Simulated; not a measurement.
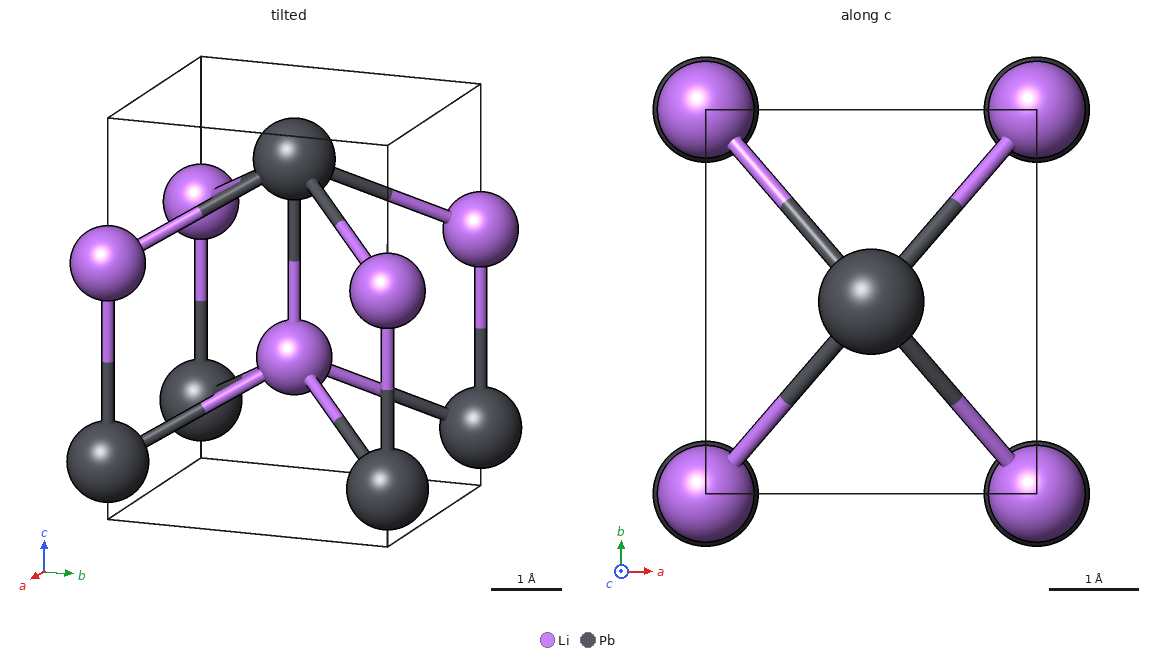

A ball-and-stick rendering, viewed slightly off an axis and along the c axis. One conventional unit cell is framed, with atoms on its boundary repeated.

LiPb, space group Pmmn (No. 59), a = 3.727 Å, b = 4.323 Å, c = 5.986 Å, α = 90.00°, β = 90.00°, γ = 90.00°. It goes back to a structure type filled with these elements by a generator (whether the compound takes this form wasn't checked). Earlier steps of the study may have refined or changed the cell and positions. The program was used for an electronic-structure calculation on it.

This one geometry was computed with an electronic-structure code (DFT, plane waves, PAW) at three levels of theory: PBE, r2SCAN and PBE with spin-orbit coupling.

> How does the band gap change with the level of theory?

All levels give a metal.

> Collect the results in a table.

| level | cutoff (eV) | k-mesh of the run's cell | gap (eV) | pressure (GPa) |
| --- | --- | --- | --- | --- |
| PBE | 420 | 12×12×8 | metal | 0.0 |
| r2SCAN | 500 | 12×12×8 | metal | -0.8 |
| PBE with spin-orbit coupling | 420 | 12×12×8 | metal | 0.0 |

Gaps are taken on the k-mesh or band path of each run.

Wall time of the runs with 4 atoms in the input: PBE single point, 63 s; r2SCAN single point, 1.8 min; PBE single point with spin-orbit coupling, 2.5 min. They ran on one thread of Intel Xeon 6975P-C (Granite Rapids). The times give a sense of scale, and aren't a controlled comparison. The hosts were shared, and the program was a development build.
